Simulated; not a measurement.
Consider Na$_{3}$PaF$_{8}$.

Input

```
crystal:
  lattice:
    - [-2.7187556789, 2.7187556789, 5.4295921714]
    - [2.7187556789, -2.7187556789, 5.4295921714]
    - [2.7187556789, 2.7187556789, -5.4295921714]
  atoms:
    - { symbol: Na, position: [0.75, 0.25, 0.5] }
    - { symbol: Na, position: [0.25, 0.75, 0.5] }
    - { symbol: Na, position: [0.5, 0.5, 0.0] }
    - { symbol: Pa, position: [0.0, 0.0, 0.0] }
    - { symbol: F, position: [0.3499481509, 0.3499481509, 0.4661220893] }
    - { symbol: F, position: [0.3499481509, 0.8838260616, 0.0] }
    - { symbol: F, position: [0.8838260616, 0.8838260616, 0.5338779107] }
    - { symbol: F, position: [0.8838260616, 0.3499481509, 0.0] }
    - { symbol: F, position: [0.6500518491, 0.1161739384, 0.0] }
    - { symbol: F, position: [0.6500518491, 0.6500518491, 0.5338779107] }
    - { symbol: F, position: [0.1161739384, 0.6500518491, 0.0] }
    - { symbol: F, position: [0.1161739384, 0.1161739384, 0.4661220893] }
kpoints:
  mp_grid: { grid: [6, 6, 6] }
scf:
  occupations: { method: fermi_dirac, width: 0.02 }
hamiltonian:
  xc: pbe
  pseudopotentials: { kind: paw }
output:
  forces: true
  stress: true
  populations: true
  efg: { quadrupole_moments_barn: { Na: 0.104 }, contact_densities: true }
  write_density: true
  write_potential: true
  elf: true
  volumetric_format: npy
```

Launched as:

```sh
dft run input.yaml --threads 1 --pin off --max-ram 3072MiB --backend cpu --events-out ev --progress --plain --runs-dir out
```

Below, planes, directions and counts refer to the conventional cell (a = 5.44 Å, b = 5.44 Å, c = 10.86 Å, α = 90.00°, β = 90.00°, γ = 90.00°).

Space group I4/mmm; not relaxed (largest force 0.4 eV/Å); computed pressure about 4 GPa in this cell.

Level of theory: DFT, PBE, plane-wave PAW, default files, scalar-relativistic.

> What will maps of the valence pseudo-density and electron localisation function show?

Pa–F (2.20 Å): ρ is about 0.77 e/Å³ halfway, with its minimum of 0.69 e/Å³ about 1.2 Å from Pa; the ELF is about 0.40 at the midpoint and 0.25 at its lowest between the atoms (no localised pair shows between them).
Na–F (2.41 Å): the density is about 0.1 e/Å³ at the midpoint; the ELF is about 0.05 at the midpoint; a largely ionic contact.

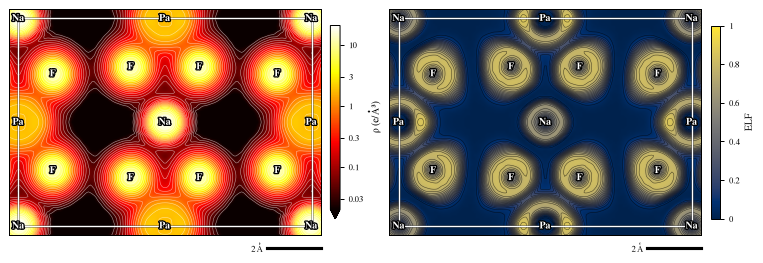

Computed valence pseudo-density and electron localisation function on the (110) plane of the conventional cell, in this order. 

In a PAW calculation such maps are meaningful between the atoms, not at the nuclei.

Cost: a run of the calculation behind this (12 atoms in its input) took 20 s of wall time on one thread of Intel Xeon Platinum 8488C (Sapphire Rapids). The host was shared with other jobs. The program was a development build.
